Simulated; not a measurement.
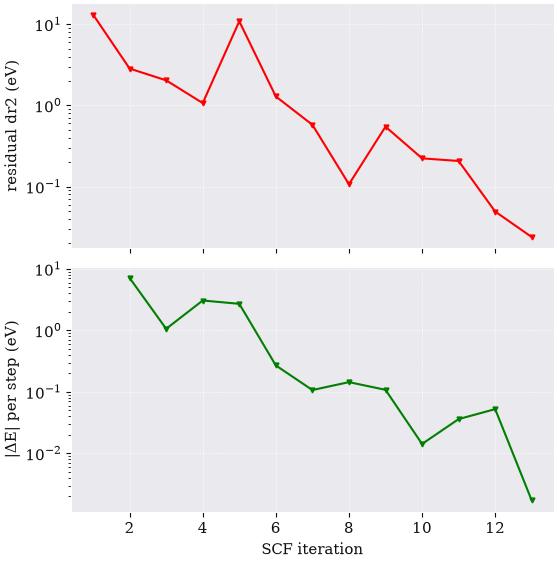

The plot shows the SCF iterations of a calculation: density residual dr2, step-to-step change of the Harris–Foulkes energy.

EuCuO₂ (R-3m, 4 atoms in the cell); DFT LDA+U, scalar-relativistic, plane waves, PAW; cutoff 420 eV, 10×10×10 k-mesh, Gaussian smearing of 0.05 eV, non-collinear spins, U = 6 eV on Eu f.

### How did this run end?

It did not finish: the time limit cut it off after 13 iterations. The residual is still falling at the last step (down to 0.024). The program keeps the magnetisation out of the quasi-Newton mixer until iteration 7 and then restarts the mixer with it.

### Read the residual at the first and at the last step drawn.

It starts near 13 and ends near 0.024 eV.

The LDA+U single point behind this (4 atoms in its input) was stopped at its time limit after 7.5 min of wall time on 4 threads of Arm Neoverse V1, with a peak memory of 7 GiB. The host was shared with other jobs. The program was a development build.
